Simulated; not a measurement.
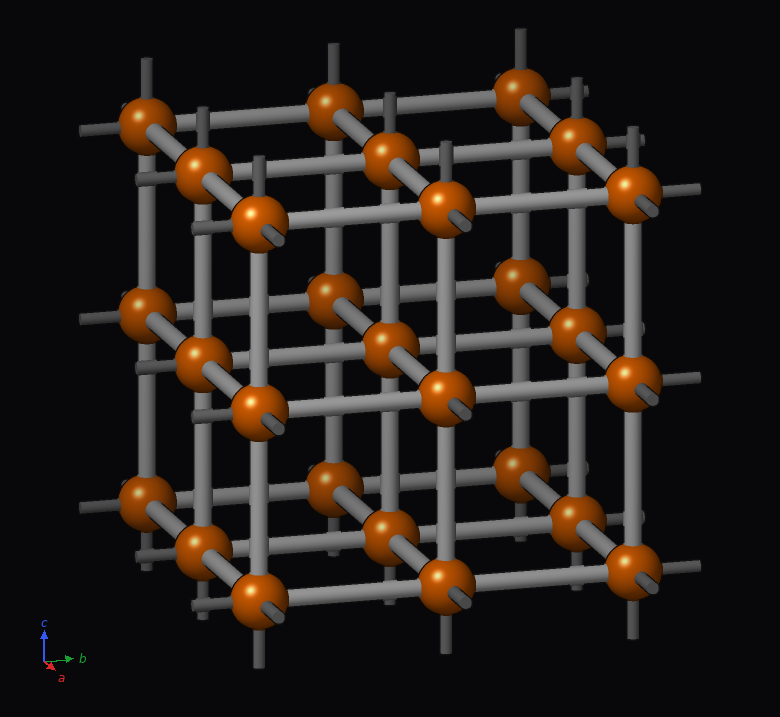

The picture shows a finite piece of the underlying net of a crystal structure, nodes on the atoms' positions. Nodes are coloured by topological kind. Edges to nodes outside the piece are drawn as stubs.

### What net is this?

A uninodal 6-connected, three-periodic net. It is the pcu net, known from NaCl, ReO3 and the B-X framework of perovskite.

### Give point symbol and coordination sequence.

4^12.6^3, sequence 6, 18, 38, 66, 102, 146.

Where the net comes from. System AlN (space group Fm-3m, No. 225); source of the atomic positions: the geometry relaxed with the program, DFT PBE, scalar-relativistic, plane waves, PAW; the starting structure was generated, so it need not be a known form of this composition. Bonds are taken as Al–N below 2.3 Å. Atoms with one bond or none are removed and atoms with two bonds are replaced by edges, until no such atom is left. Al and N are 6-connected nodes.

The PBE cell relaxation behind this (2 atoms in its input) took 2.2 s on one thread of Arm Neoverse V1, with a peak memory of 0.26 GiB. The host was shared, so the time is rough. The program was a development build.
